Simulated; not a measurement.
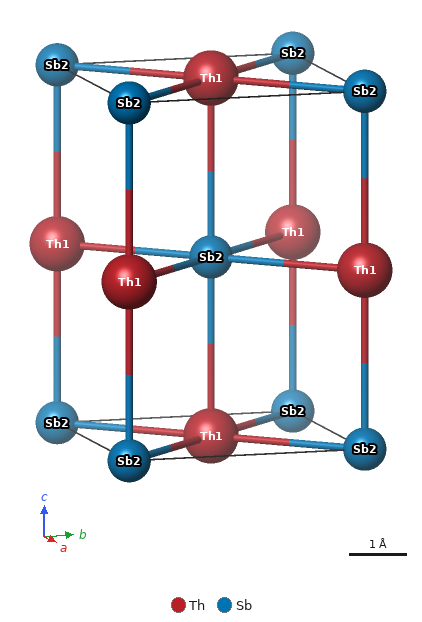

**Figure 1.** The structure as given in the input (ball-and-stick view of the cell 2 times as large as that of the calculation, set on its symmetry axes, seen slightly off an axis; atoms are numbered from 1 in the order of the input).

## What a change does: single-point calculation on ThSb

System: ThSb (I4/mmm, 2 atoms in the cell).
Method of run A: DFT PBEsol, scalar-relativistic, plane waves, PAW, no spin polarisation.

The structure was built on a prototype by a generator; it need not be a known phase. Text and figures count atoms from 1; the logs count them from 0 in places.

### Input, run A
```yaml
crystal:
  lattice:
    - [0.0, 3.0788135536, 3.2047370279]
    - [3.0788135536, 0.0, 3.2047370279]
    - [3.0788135536, 3.0788135536, 0.0]
  atoms:
    - { symbol: Th, position: [0.5, 0.5, 0.5] }
    - { symbol: Sb, position: [0.0, 0.0, 0.0] }
basis:
  ecutwfc: 420
kpoints:
  mp_grid: { grid: [14, 14, 14] }
hamiltonian:
  xc: pbesol
scf:
  occupations: { method: gaussian, width: 0.15 }
output:
  forces: true
  stress: true
  eigenvalues: true
```

Launched with:
```bash
dft run input.yaml --threads 2 --pin off --max-ram 5120MiB --backend cpu --events-out ev --progress --plain --runs-dir out
```

Hardware: 2 threads of Arm Neoverse V1, 24 GiB of memory available, shared host.

### Output, shortened to warnings, some set-up lines, iterations and results (run A)
```
Basis set: ecut = 420 eV, 1203 PW (Γ), exchange–correlation on 60×60×60 points (8 copies of the dense FFT grid, shifted against one another)
Symmetry: 16 space group operations
k-points: 244 of 2744
Initial density: superposition of atomic densities (neutral atoms: chi_scale 0, normalization atom), corrected by the library's trained network
[...]
SCF iter   1: F=—  HF=-19465.965103 eV  |F-HF|=—  |Δ(HF+E_count)|=         —  Δρ=2.12e-3  dr2=1.45e-3  ethr=1.77e-3  ⟨swp⟩=4.8  Hψ=19250  notcnv=0
SCF iter   2: F=—  HF=-19465.963391 eV  |F-HF|=—  |Δ(HF+E_count)|=   1.71e-3  Δρ=1.23e-3  dr2=5.17e-4  ethr=5.38e-6  ⟨swp⟩=2.3  Hψ=9568  notcnv=0
SCF iter   3: F=—  HF=-19465.963233 eV  |F-HF|=—  |Δ(HF+E_count)|=   1.58e-4  Δρ=2.89e-4  dr2=3.43e-5  ethr=1.92e-6  ⟨swp⟩=2.0  Hψ=7460  notcnv=0
SCF iter   4: F=—  HF=-19465.963217 eV  |F-HF|=—  |Δ(HF+E_count)|=   1.63e-5  Δρ=8.82e-5  dr2=4.88e-6  ethr=1.27e-7  ⟨swp⟩=2.0  Hψ=7474  notcnv=0
SCF iter   5: F=—  HF=-19465.963215 eV  |F-HF|=—  |Δ(HF+E_count)|=   1.71e-6  Δρ=3.57e-5  dr2=8.93e-7  ethr=1.81e-8  ⟨swp⟩=2.0  Hψ=6651  notcnv=0
SCF iter   6: F=-19465.963215 eV  HF=-19465.963215 eV  |F-HF|=7.18e-8  |Δ(HF+E_count)|=   1.94e-7  Δρ=1.41e-5  dr2=9.64e-8  ethr=3.70e-10  ⟨swp⟩=5.1  Hψ=22312  notcnv=0
SCF 1 converged in 6 iterations: F = -19465.963215 eV  dr2 = 9.64e-8
SCF converged after 6 iterations
Free energy (F): -19465.963215 eV
Harris-Foulkes:  -19465.963215 eV  (|F-HF|=7.18e-8)
Internal energy: -19465.945961 eV  (E = F + TS)
E sigma→0 (E₀):  -19465.954588 eV
Entropy (-TS):   -0.017254 eV (-8.627 meV/atom)
Fermi energy:    13.385301 eV
--- Per-component energies (eV) ---
  E_band       = -147.864385
  E_kinetic    = 435.575260
  E_local      = -1960.951081  (includes V_loc(G=0)·N_el)
  E_nonlocal   = 526.116515
  E_hartree    = 836.459709
  E_xc         = -524.667954
  E_vxc        = -276.110073  (∫ρ·V_xc dr)
  E_paw        = -16375.718706  (= ΣΔE_a)
  E_vpaw       = -545.429235  (= ΣTr[D̂ρ^β])
  E_aug_tail   = -0.000002  (compensation charges beyond the density's cutoff)
  E_ewald      = -2403.228887
  E_core_change = 0.469186  (= ΣΔE_core)
  E_smearing   = -0.017254  (= −TS)
  E_closure    = 0.000000  (closes the sum)
  Σ components = -19465.963215   (vs F -19465.963215, Δ=0.00e0)
--- Forces (eV/Å), atoms counted from 1 ---
  atom   1  Th     0.00000000    -0.00000000     0.00000000
  atom   2  Sb    -0.00000000    -0.00000000     0.00000000
  max |Σ_I F_I| component: 4.73e-30 eV/Å
--- Stress (GPa, compression-positive) ---
        5.715973       0.000000       0.000000
        0.000000       5.715973      -0.000000
        0.000000      -0.000000      -3.022214
  P = ⅓ Tr σ = 2.8032 GPa (28.032 kbar)
```

For run B the input was changed thus:
```diff
-  mp_grid: { grid: [14, 14, 14] }
+  mp_grid: { grid: [14, 14, 14], shift: [0.5, 0.5, 0.5] }
+  mixing: { algorithm: anderson, beta: 0.3, ndim: 4 }
```

What does this change do to the results?

The free energy of run B is 0.22 meV per atom lower, which comes mainly from the change of mesh; a solver setting shouldn't move a converged energy. The SCF takes 8 iterations against 6. The irreducible k-points go from 244 to 735. On the same kind of shared host run B took about 3.3 times as long.

### Output, shortened to warnings, some set-up lines, iterations and results (run B)
```
Warning: crystal.symmetry: narrowed to the stabiliser of the k-point mesh — unitary ops 16 → 4; excluded 12 operations that carry a point of the 14×14×14 mesh (shift [0.5, 0.5, 0.5]) off the mesh (the run samples exactly the mesh kpoints.mp_grid names, as under crystal.symmetry.detect: false, and its converged state has the mesh's symmetry, not the crystal's; ε∞, the Born charges and the force …
Basis set: ecut = 420 eV, 1203 PW (Γ), exchange–correlation on 60×60×60 points (8 copies of the dense FFT grid, shifted against one another)
Symmetry: 4 space group operations
k-points: 735 of 2744
Initial density: superposition of atomic densities (neutral atoms: chi_scale 0, normalization atom), corrected by the library's trained network
[...]
SCF iter   1: F=—  HF=-19465.965544 eV  |F-HF|=—  |Δ(HF+E_count)|=         —  Δρ=2.13e-3  dr2=1.49e-3  ethr=1.77e-3  ⟨swp⟩=4.8  Hψ=58092  notcnv=0
SCF iter   2: F=—  HF=-19465.964006 eV  |F-HF|=—  |Δ(HF+E_count)|=   1.54e-3  Δρ=1.69e-3  dr2=9.31e-4  ethr=5.51e-6  ⟨swp⟩=2.5  Hψ=27588  notcnv=0  κ⁻¹=1.0e0(r=1)
SCF iter   3: F=—  HF=-19465.963795 eV  |F-HF|=—  |Δ(HF+E_count)|=   2.11e-4  Δρ=7.16e-4  dr2=1.69e-4  ethr=3.45e-6  ⟨swp⟩=2.0  Hψ=22465  notcnv=0  κ⁻¹=2.3e-3(r=2)
SCF iter   4: F=—  HF=-19465.963708 eV  |F-HF|=—  |Δ(HF+E_count)|=   8.76e-5  Δρ=4.04e-4  dr2=6.35e-5  ethr=6.28e-7  ⟨swp⟩=2.0  Hψ=19836  notcnv=0  κ⁻¹=2.2e-4(r=3)
SCF iter   5: F=—  HF=-19465.963667 eV  |F-HF|=—  |Δ(HF+E_count)|=   4.03e-5  Δρ=9.70e-5  dr2=8.07e-6  ethr=2.35e-7  ⟨swp⟩=2.0  Hψ=22477  notcnv=0  κ⁻¹=3.7e-6(r=3)
SCF iter   6: F=—  HF=-19465.963661 eV  |F-HF|=—  |Δ(HF+E_count)|=   5.91e-6  Δρ=6.46e-5  dr2=3.04e-6  ethr=2.99e-8  ⟨swp⟩=2.0  Hψ=22387  notcnv=0  κ⁻¹=1.0e-4(r=3)
SCF iter   7: F=—  HF=-19465.963661 eV  |F-HF|=—  |Δ(HF+E_count)|=   6.62e-7  Δρ=1.42e-5  dr2=1.11e-7  ethr=1.13e-8  ⟨swp⟩=3.0  Hψ=23571  notcnv=0  κ⁻¹=1.8e-4(r=3)
SCF iter   8: F=-19465.963661 eV  HF=-19465.963661 eV  |F-HF|=2.61e-8  |Δ(HF+E_count)|=   3.50e-8  Δρ=1.02e-5  dr2=3.66e-8  ethr=3.70e-10  ⟨swp⟩=5.8  Hψ=53298  notcnv=0
SCF 1 converged in 8 iterations: F = -19465.963661 eV  dr2 = 3.66e-8
SCF converged after 8 iterations
Stability not checked: this state was not tested for a lower state beside it, because the mixer in use, unlike msr1, does not test its closes by its own steps (another_mixer; see scf.mixing.algorithm and scf.lower_state_search)
Free energy (F): -19465.963661 eV
Harris-Foulkes:  -19465.963661 eV  (|F-HF|=2.61e-8)
Internal energy: -19465.947519 eV  (E = F + TS)
E sigma→0 (E₀):  -19465.955590 eV
Entropy (-TS):   -0.016141 eV (-8.071 meV/atom)
Fermi energy:    13.388005 eV
--- Per-component energies (eV) ---
  E_band       = -147.876101
  E_kinetic    = 435.570857
  E_local      = -1960.946815  (includes V_loc(G=0)·N_el)
  E_nonlocal   = 526.109789
  E_hartree    = 836.463407
  E_xc         = -524.669200
  E_vxc        = -276.111665  (∫ρ·V_xc dr)
  E_paw        = -16375.715853  (= ΣΔE_a)
  E_vpaw       = -545.426794  (= ΣTr[D̂ρ^β])
  E_aug_tail   = -0.000002  (compensation charges beyond the density's cutoff)
  E_ewald      = -2403.228887
  E_core_change = 0.469186  (= ΣΔE_core)
  E_smearing   = -0.016141  (= −TS)
  E_closure    = 0.000000  (closes the sum)
  Σ components = -19465.963661   (vs F -19465.963661, Δ=0.00e0)
--- Forces (eV/Å), atoms counted from 1 ---
  atom   1  Th     0.00000000     0.00000000     0.00000000
  atom   2  Sb    -0.00000000    -0.00000000     0.00000000
  max |Σ_I F_I| component: 7.89e-30 eV/Å
--- Stress (GPa, compression-positive) ---
        5.713878      -0.010735      -0.011209
       -0.010735       5.713878      -0.011209
       -0.011209      -0.011209      -3.032180
  P = ⅓ Tr σ = 2.7985 GPa (27.985 kbar)
```

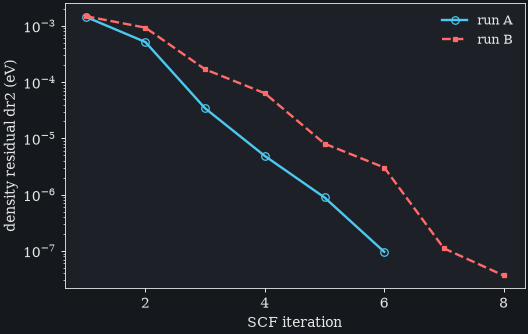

**Figure 2.** Convergence of the two runs: density residual dr2 against the SCF iteration. Run A takes 6 iterations in all, and run B takes 8.

### The two runs side by side

```tsv
quantity	run A	run B
outcome	converged	converged
free energy per atom (eV)	−9732.9816	−9732.9818
energy per atom, smearing taken to zero (eV)	−9732.9773	−9732.9778
gap on the mesh (eV)	0.00	0.00
pressure (GPa)	2.80	2.80
largest force (eV/Å)	0.000	0.000
SCF iterations	6	8
irreducible k-points	244	735
plane waves at Γ	1203	1203
wall time (shared host)	7.2 s	24 s
```

For both runs: Spin–orbit coupling is left out, which matters for Th. For run B: Warnings: the k-point mesh lowers the symmetry that the run can use.
